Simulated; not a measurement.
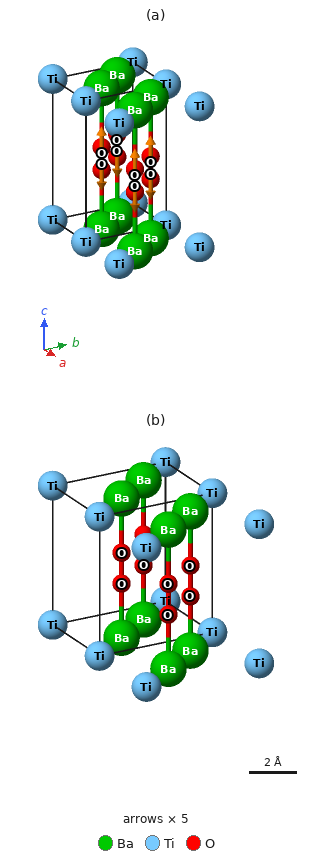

The structure of a crystal of Ba2TiO4 (a generated structure, set up in P6/mmm) (coarse preliminary run) before (top) and after (bottom) a relaxation, at one scale. The orange arrows give the displacements (the part carried along by the change of the cell is left out), magnified 5 times.

Style: ball-and-stick. Shown: the cell of the calculation, repeated 2 × 1 × 1 with one cell outlined, slightly off an axis.

Level of theory: DFT PBE, scalar-relativistic, plane waves, PAW. Settings: plane-wave cutoff 420 eV; k-point mesh 6 × 6 × 4; occupations gaussian; smearing width 0.1 eV; collinear spin; cell and atoms relaxed; force threshold 0.04 eV/Å; at most 70 steps.

### Describe what moved and what it gained.

The run was cut off at its time limit before the relaxation converged, so the last structure is only a point on the way. The largest moves relative to the cell, 0.18 Å, are those of O atoms. Ti and Ba stay in place. Cell: a = b 4.989 → 7.018 Å (+40.7 %), c 6.142 → 6.069 Å (−1.2 %). Volume +95.5 %. Near-neighbour distances that change, for instance: Ba–Ba 2.880 → 4.052 Å, Ba–Ti 2.880 → 4.052 Å, O–O 0.991 → 1.345 Å, Ba–O 2.575 → 2.362 Å. The space group stays P6/mmm (No. 191). The energy falls by 1902 meV per atom in 14 accepted moves (17 points after the start). The largest force component goes from 41 to 0.076 eV/Å. The pressure goes from 48.23 to −0.06 GPa. The SCF was repeated 3 times at an unchanged geometry on a basis and grid sized afresh for the cell, which shifted the energy by 103 meV per atom at most.

Limits of the set-up: without a dispersion correction the spacing of layers or molecules that only dispersion holds together is unreliable.

A run of the PBE cell relaxation behind this (7 atoms in its input) was stopped at its time limit after 8.1 min of wall time on one thread of Intel Xeon Platinum 8259CL (Skylake/Cascade Lake), with a peak memory of 0.81 GiB. The command was `dft run input.yaml --threads 1 --pin off --max-ram 2560MiB --backend cpu --events-out ev --progress --plain --runs-dir out`. The host was shared, so the time is rough. The program was a development build.
